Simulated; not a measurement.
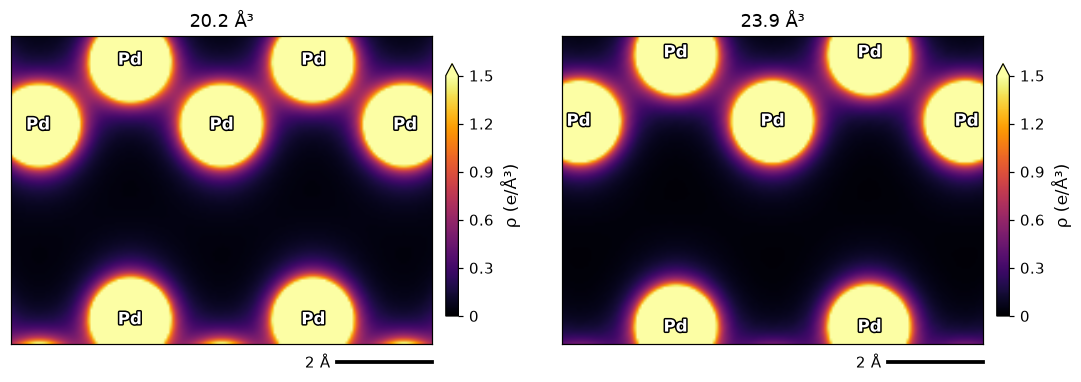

Pd. The valence charge density (pseudo) of cells scaled evenly to different volumes (given per atom above each panel), on the (011̄) plane of each (indices in the axes of the cell below), at one length scale and on one colour scale.

A generated structure, not necessarily the stable one; spin-polarised.

Theory: DFT, PBEsol, plane waves (420 eV) with PAW, scalar-relativistic.

The largest cell:

```cif
data_structure
_symmetry_space_group_name_H-M 'P 1'
_symmetry_Int_Tables_number 1
_cell_length_a 4.0744
_cell_length_b 4.0744
_cell_length_c 4.0744
_cell_angle_alpha 60.000
_cell_angle_beta 60.000
_cell_angle_gamma 60.000
_cell_volume 47.83
loop_
_atom_site_label
_atom_site_type_symbol
_atom_site_fract_x
_atom_site_fract_y
_atom_site_fract_z
_atom_site_occupancy
Pd1 Pd 0.12500 0.12500 0.12500 1
Pd2 Pd 0.87500 0.87500 0.87500 1
```

| volume (Å³/atom) | Pd–Pd contact in the plane (Å) | ρ at its midpoint (e/Å³) | pressure (GPa) | largest moment (μB) | 
| --- | --- | --- | --- | --- |
| 20.23 | 2.360 | 0.646 | 15.1 | 0.45 | 
| 21.15 | 2.395 | ? | ? | ? | 
| 23.91 | 2.495 | 0.492 | −2.9 | 0.47 | 

### Estimate the missing row, and compare with the calculation.

Over the known rows ln ρ falls by 2.02 per Å of Pd–Pd distance (the line through the two), which gives 0.602 e/Å³ at 2.395 Å; the calculation gives 0.601 e/Å³. For the pressure, a straight line in volume between the neighbouring rows gives 10.6 GPa; the calculation gives 8.7, lower because pressure rises ever faster on compression. For the largest moment, a straight line in volume between the neighbouring rows gives 0.46 μB; the calculation gives 0.47.

Cost: 3 timed runs behind this (PBEsol equation of state; inputs of 2 atoms) took 5.1 to 8.5 s of wall time each, on 2 threads (processor not recorded). The program was a development build.
